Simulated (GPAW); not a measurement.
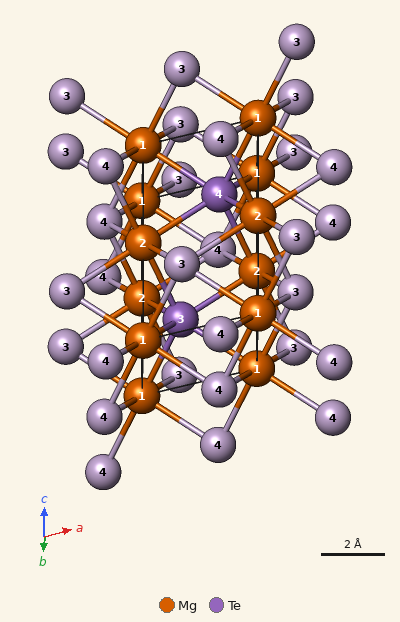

The structure as given in the input (ball-and-stick view of the cell of the calculation, seen at an oblique angle; neighbours outside the cell are drawn fainter; atoms are numbered from 1 in the order of the input). Near neighbours in the crystal (not all of them lie inside the picture): Mg has 6 Te at 2.98 Å; Te has 6 Mg at 2.98 Å.

## Run report: MgTe, single-point calculation

- system: MgTe (P6₃/mmc, 4 atoms in the cell)
- method: DFT, PBE, numerical atomic orbitals sz(dzp), PAW (GPAW 26.7.0)

The structure was built on a prototype by a generator. The geometry comes from this level: r2SCAN. Figures and captions count atoms from 1; the log counts them from 0 in places.

Log:
```
___ ___ ___ _ _ _
 |   |   |_  | | | |
 | | | | | . | | | |
 |__ |  _|___|_____|  26.7.0
 |___|_|

OpenMP: False

Versions:

Paths:

Git-hashes:

OMP_NUM_THREADS: 1

Input parameters:
  basis: sz(dzp)
  h: 0.2
  kpts: {gamma: True,
         size: (6, 6, 4)}
  maxiter: 100
  mode: lcao
  occupations: {fixmagmom: False,
                name: fermi-dirac,
                width: 0.02}
  xc: PBE

System changes: positions, numbers, cell, pbc, initial_charges, initial_magmoms

Initialize ...

species:
  Mg:
    name:    Magnesium
    id:
    Z:       12.0
    valence: 10
    core:    2
    charge:  0.0  # [|e|]
    compensation charges:
      type: gauss
      rc: 0.33  # [Å]
      lmax: 2
    cutoffs:
      filter: 1.86  # [Å]
      core: 0.54  # [Å]
    projectors
    | kind |    occ | energy [eV] | rcut [Å] |
    |------|--------|-------------|----------|
    |   2s |  2.000 |     -79.840 |    1.090 |
    |   3s |  2.000 |      -4.705 |    1.090 |
    |   2p |  6.000 |     -46.613 |    1.085 |
    |   3p |  0.000 |      -1.330 |    1.085 |
    |    d |        |       0.000 |    1.037 |

    LCAO basis set for Mg:
      Name: sz(dzp)
      Number of radial functions: 4
      Number of spherical harmonics: 8
        l=0, rc=2.7969 Bohr: 2s-sz confined orbital
        l=0, rc=9.2344 Bohr: 3s-sz confined orbital
        l=1, rc=3.1406 Bohr: 2p-sz confined orbital
        l=1, rc=12.7188 Bohr: 3p-sz confined orbital
      Number of RI-basis functions 0

  Te:
    name:    Tellurium
    id:
    Z:       52.0
    valence: 6
    core:    46
    charge:  0.0  # [|e|]
    compensation charges:
      type: gauss
      rc: 0.36  # [Å]
      lmax: 2
    cutoffs:
      filter: 2.09  # [Å]
      core: 3.17  # [Å]
    projectors
    | kind |    occ | energy [eV] | rcut [Å] |
    |------|--------|-------------|----------|
    |   5s |  2.000 |     -15.089 |    1.180 |
    |   5p |  4.000 |      -5.955 |    1.196 |
    |    s |        |      12.123 |    1.180 |
    |    p |        |      21.256 |    1.196 |
    |    d |        |       0.000 |    1.238 |

    LCAO basis set for Te:
      Name: sz(dzp)
      Number of radial functions: 2
      Number of spherical harmonics: 4
        l=0, rc=6.2500 Bohr: 5s-sz confined orbital
        l=1, rc=8.0156 Bohr: 5p-sz confined orbital
      Number of RI-basis functions 0

Reference energy: -380480.656645  # eV

Spin-paired calculation

Convergence criteria:
 Maximum [total energy] change in last 3 cyles: 0.0005 eV / valence electron
 Maximum integral of absolute [dens]ity change: 0.0001 electrons / valence electron
 Maximum integral of absolute [eigenst]ate change: 4e-08 eV^2 / valence electron
 Maximum number of scf [iter]ations: 100
 (Square brackets indicate name in SCF output, whereas a 'c' in
 the SCF output indicates the quantity has converged.)

Symmetries present (total): 2

  ( 1  0  0)  (-1  0  0)
  ( 0  1  0)  ( 0 -1  0)
  ( 0  0  1)  ( 0  0 -1)

144 k-points: 6 x 6 x 4 Monkhorst-Pack grid + [1/12,1/12,1/8]
76 k-points in the irreducible part of the Brillouin zone
       k-points in crystal coordinates                weights
   0:     0.00000000    0.00000000    0.00000000          1/144
   1:     0.00000000    0.00000000    0.25000000          2/144
   2:     0.00000000    0.00000000    0.50000000          1/144
   3:     0.00000000    0.16666667   -0.25000000          2/144
   4:     0.00000000    0.16666667    0.00000000          2/144
   5:     0.00000000    0.16666667    0.25000000          2/144
   6:     0.00000000    0.16666667    0.50000000          2/144
   7:     0.00000000    0.33333333   -0.25000000          2/144
   8:     0.00000000    0.33333333    0.00000000          2/144
   9:     0.00000000    0.33333333    0.25000000          2/144
          ...
  75:     0.50000000    0.50000000    0.50000000          1/144

Wave functions: LCAO
  Diagonalizer: Serial LAPACK
  Atomic Correction: dense with blas
  Data-type: complex

Occupation numbers: Fermi-Dirac:
  width: 0.0200  # eV

Eigensolver
   LCAO using direct dense diagonalizer

Densities:
  Coarse grid: 20*20*36 grid
  Fine grid: 40*40*72 grid
  Total Charge: 0.000000

Density mixing:
  Method: separate
  Backend: msr1
  Linear mixing parameter: 0.05
  old densities: 10
  Width of damping distribution: 1.1
  Damping of long wavelength oscillations: 20

Hamiltonian:
  XC and Coulomb potentials evaluated on a 40*40*72 grid
  Using the PBE Exchange-Correlation functional
  Interpolation: tri-quintic (5. degree polynomial)
  Poisson solver: FastPoissonSolver using
    Stencil: 8*3+1=25 point O(h^6) finite-difference Laplacian
    FFT axes: [np.int64(0), np.int64(1), np.int64(2)]
    FST axes: []

XC parameters: PBE with 2 nearest neighbor stencil

Memory estimate:
  Process memory now: 120.78 MiB
  Calculator: 37.94 MiB
    Density: 21.41 MiB
      Arrays: 2.86 MiB
      Localized functions: 16.36 MiB
      Mixer: 2.20 MiB
    Hamiltonian: 2.95 MiB
      Arrays: 1.87 MiB
      XC: 0.00 MiB
      Poisson: 0.00 MiB
      vbar: 1.09 MiB
    Wavefunctions: 13.57 MiB
      C [qnM]: 0.67 MiB
      S, T [2 x qmm]: 1.34 MiB
      P [aqMi]: 0.09 MiB
      BasisFunctions: 11.48 MiB
      Eigensolver: 0.00 MiB

Total number of cores used: 1

Number of atoms: 4
Number of atomic orbitals: 24
Number of bands in calculation: 24
Number of valence electrons: 32
Bands to converge: occupied

... initialized

Initializing position-dependent things.

Density initialized from atomic densities

             Te

       Mg
         Te

       Mg

Atomic positions and initial magnetic moments

Positions:
   0 Mg     0.000000    0.000000    0.000000    ( 0.0000,  0.0000,  0.0000)
   1 Mg     0.000000    0.000000    3.430540    ( 0.0000,  0.0000,  0.0000)
   2 Te    -0.000002    2.430776    1.715270    ( 0.0000,  0.0000,  0.0000)
   3 Te     2.105115    1.215386    5.145809    ( 0.0000,  0.0000,  0.0000)

Unit cell:
           periodic     x           y           z      points  spacing
  1. axis:    yes    4.210226    0.000000    0.000000    20     0.1823
  2. axis:    yes   -2.105113    3.646162   -0.000000    20     0.1823
  3. axis:    yes    0.000000    0.000000    6.861079    36     0.1906

  Lengths:   4.210226   4.210225   6.861079
  Angles:   90.000000  90.000000 120.000005

Effective grid spacing dv^(1/3) = 0.1941

iter:   1   -11.142164        c
iter:   2   -11.111889        c -1.32
iter:   3   -10.950884        c -1.35
iter:   4   -10.949440        c -2.13
iter:   5   -10.948982c       c -2.51
iter:   6   -10.948971c       c -3.67
iter:   7   -10.948968c       c -4.19c

Converged after 7 iterations.

Dipole moment: (-0.491204, -0.850789, -1.009930) |e|*Ang

Energy contributions relative to reference atoms: (reference = -380480.656645)

Kinetic:        +31.210235
Potential:      -26.390619
External:        +0.000000
XC:             -15.864713
Entropy (-ST):   -0.000000
Local:           +0.096129
SIC:             +0.000000
--------------------------
Free energy:    -10.948968
Extrapolated:   -10.948968

Showing only first 2 kpts
 Kpt  Band  Eigenvalues  Occupancy
  0    14      4.82401    2.00000
  0    15      4.97897    2.00000
  0    16      6.80034    0.00000
  0    17      8.36728    0.00000

  1    14      4.80160    2.00000
  1    15      4.80164    2.00000
  1    16      7.77838    0.00000
  1    17      8.51625    0.00000

Fermi level: 5.42714

Gap: 0.861 eV
Transition (v -> c):
  (s=0, k=0, n=15, [0.00, 0.00, 0.00]) -> (s=0, k=55, n=16, [0.33, 0.33, 0.00])
Direct/indirect transitions are different
Direct gap: 1.821 eV
Transition at: (s=0, k=0, n=15, [0.00, 0.00, 0.00])

free energy (eV): -10.94897
```

This output came from the following input.

Input file:
```python
import json
from ase import Atoms
from gpaw import GPAW, PW, FermiDirac

atoms = Atoms(['Mg', 'Mg', 'Te', 'Te'],
              cell=[[4.210226, 0.0, 0.0], [-2.105113, 3.646162, -0.0], [0.0, 0.0, 6.861079]],
              scaled_positions=[[-0.0, -0.0, -0.0], [-0.0, -0.0, 0.5], [0.333333, 0.666667, 0.25], [0.666667, 0.333333, 0.75]],
              pbc=True)
calc = GPAW(mode='lcao', basis='sz(dzp)', h=0.2, xc='PBE', kpts={'size': (6, 6, 4), 'gamma': True},
            occupations=FermiDirac(0.02), maxiter=100, legacy_gpaw=True, txt='gpaw.txt')
atoms.calc = calc
res = {'energy': atoms.get_potential_energy(force_consistent=True)}
res['electrons'] = calc.get_number_of_electrons()
res['k'] = calc.get_ibz_k_points().tolist()
res['levels'] = [calc.get_eigenvalues(kpt=i).tolist() for i in range(len(res['k']))]
points = [[0.0, 0.0, 0.0], [0.5, 0.0, 0.0], [0.333333, 0.333333, 0.0], [0.0, 0.0, 0.5], [0.5, 0.0, 0.5], [0.333333, 0.333333, 0.5]]
bands = calc.fixed_density(kpts=points, symmetry='off', txt='bands.txt')
res['points'] = [bands.get_eigenvalues(kpt=i).tolist() for i in range(len(points))]
json.dump(res, open('results.json', 'w'))
print('free energy (eV):', round(res['energy'], 5))
```

Launch command:
```bash
python run.py
```

Key numbers:

```tsv
quantity	value
outcome	converged
space group (tolerance 0.01 Å)	P6₃/mmc (194)
electrons treated	32
free energy relative to the program's reference atoms	−10.9490 eV
band gap	0.86 eV
hardware	1 thread of Arm Neoverse V2, 24 GiB of memory available, shared host
wall time	59 s
peak memory	0.21 GiB
```
